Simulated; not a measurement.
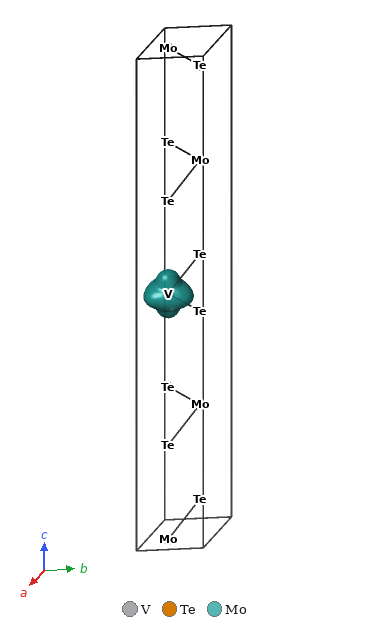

VTe$_{8}$Mo$_{3}$. Isosurface of the spin density (up minus down) at +0.03 e/Å³ (teal), seen at an oblique angle. Sticks mark near contacts.

Space group P3m1; a structure generated by program, which may or may not match a known phase; spin-polarised.

Method: DFT PBE, scalar-relativistic, plane waves, PAW.

Core electrons are frozen (PAW), and the valence fields are smoothed inside the atomic spheres.

```xyz
12
Lattice="3.5675 0.0000 0.0000 -1.7837 3.0895 0.0000 0.0000 0.0000 30.4147" Properties=species:S:1:pos:R:3 pbc="T T T"
V     1.7837    1.0298   15.2073
Te    0.0000    2.0597   28.6199
Te    0.0000    2.0597   13.4451
Te    1.7837    1.0298    5.8497
Te    1.7837    1.0298   20.9590
Te    1.7837    1.0298    9.4577
Te    1.7837    1.0298   24.5674
Te    0.0000    2.0597    1.8133
Te    0.0000    2.0597   16.9696
Mo    0.0000    2.0597    7.6538
Mo    0.0000    2.0597   22.7632
Mo    1.7837    1.0298    0.0091
```

### Which atoms carry the moments, and with what signs?

The largest spin moments sit on V: +1.0 μB in one cell of 12 atoms, with smaller moments on other sites: Te (up to −0.06 μB): parallel main moments, as the calculation's own cell holds one site of this kind. The cell of the calculation (12 atoms) carries 1.0 μB of net spin moment.

Run time: the PBE cell relaxation behind this (12 atoms in its input) took 16 min of wall time on 4 threads of Arm Neoverse V1, with a peak memory of 2.4 GiB. Launch command: `dft run input.yaml --threads 4 --pin off --max-ram 8192MiB --backend cpu --events-out ev --progress --plain --runs-dir out`. The host was shared, so the time is rough. The program was a development build.
